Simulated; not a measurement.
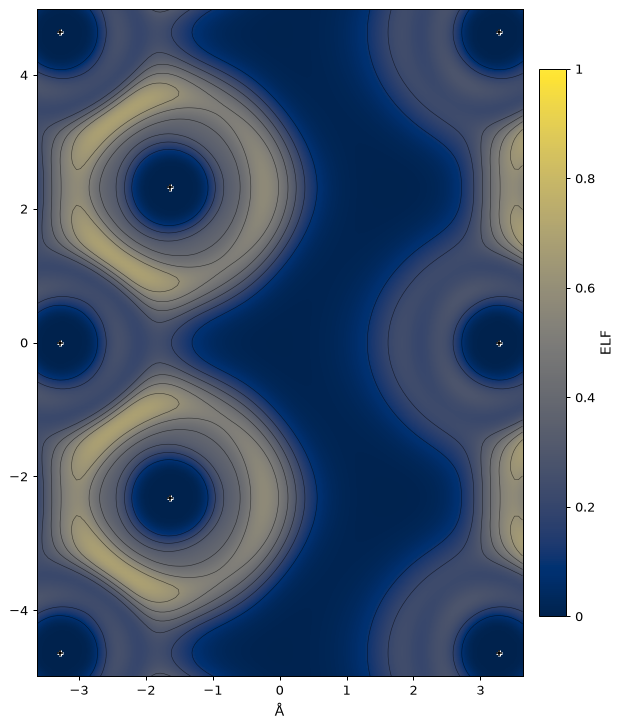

The ELF on a plane through atoms (crosses mark nuclei in the plane).

Computed with DFT, r2SCAN, plane waves, PAW.

Candidates:
A. GaSb, a = 4.34 Å, b = 4.34 Å, c = 5.95 Å, α = 90.00°, β = 90.00°, γ = 90.00°. Space group I-4m2; started from the zincblende prototype, which need not be the ambient phase; changed on purpose from its base cell (uniaxial z strain -3.0%).
B. InSb, a = 6.56 Å, b = 6.56 Å, c = 6.56 Å, α = 90.00°, β = 90.00°, γ = 90.00°. Space group F-43m; started from the zincblende prototype, which need not be the ambient phase.
C. AlP, a = 3.87 Å, b = 3.87 Å, c = 5.64 Å, α = 90.00°, β = 90.00°, γ = 90.00°. Space group I-4m2; started from the zincblende prototype, which need not be the ambient phase; changed on purpose from its base cell (uniaxial z strain +3.0%); computed pressure about −3 GPa in this cell.

Which candidate gave the map?

Candidate B: InSb on the (110) plane of the conventional cell, which holds In and Sb. In–Sb (2.84 Å): the ELF peaks at about 0.70 between the atoms.

Timing: 3 timed runs behind this (r2SCAN single point; inputs of 2 atoms) took 2.5 to 5.5 s of wall time each, on 2 threads of AMD EPYC 7R13 (Zen 3). The hosts were shared with other jobs. The program was a development build.
